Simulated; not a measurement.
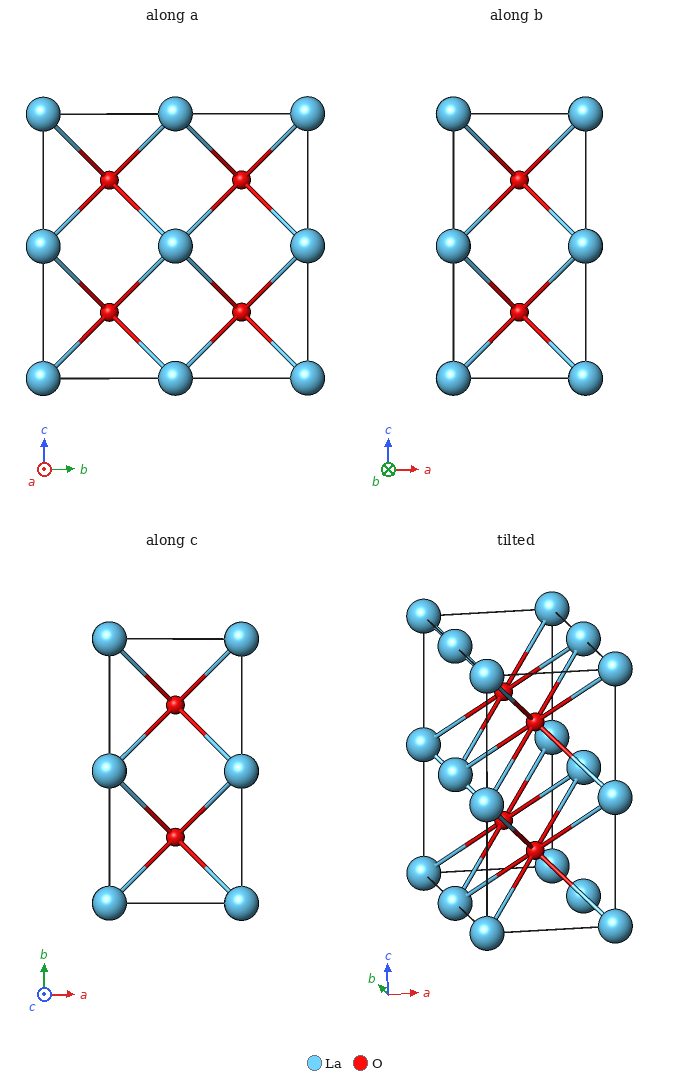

Crystal structure, ball-and-stick style, seen along the a axis, along the b axis, along the c axis and slightly off an axis. The lines enclose the unit cell; boundary atoms appear with their images.

Lattice parameters: a = 3.160 Å, b = 6.321 Å, c = 6.322 Å, α = 89.89°, β = 90.01°, γ = 90.11°. Put a along x and b in the xy plane.

Question: Reconstruct the structure as a POSCAR file, with free fractional coordinates to two decimals.

Answer:
```
La O
1.0
     3.160    0.000    0.000
    -0.013    6.321    0.000
    -0.001    0.012    6.322
La O
4 4
Direct
  0.00 0.00 0.00
  0.00 0.00 0.50
  0.00 0.50 0.00
  0.00 0.50 0.50
  0.50 0.75 0.25
  0.50 0.75 0.75
  0.50 0.25 0.25
  0.50 0.25 0.75
```

The initial geometry was a random cell made by a generator, so it need not be a real form of the compound. Relaxation method: DFT PBE, scalar-relativistic, plane waves, PAW.

The PBE cell relaxation behind this (8 atoms in its input) took 5.1 min of wall time on one thread of Arm Neoverse V1, with a peak memory of 0.54 GiB. The host was shared, so the time is rough. The program was a development build.
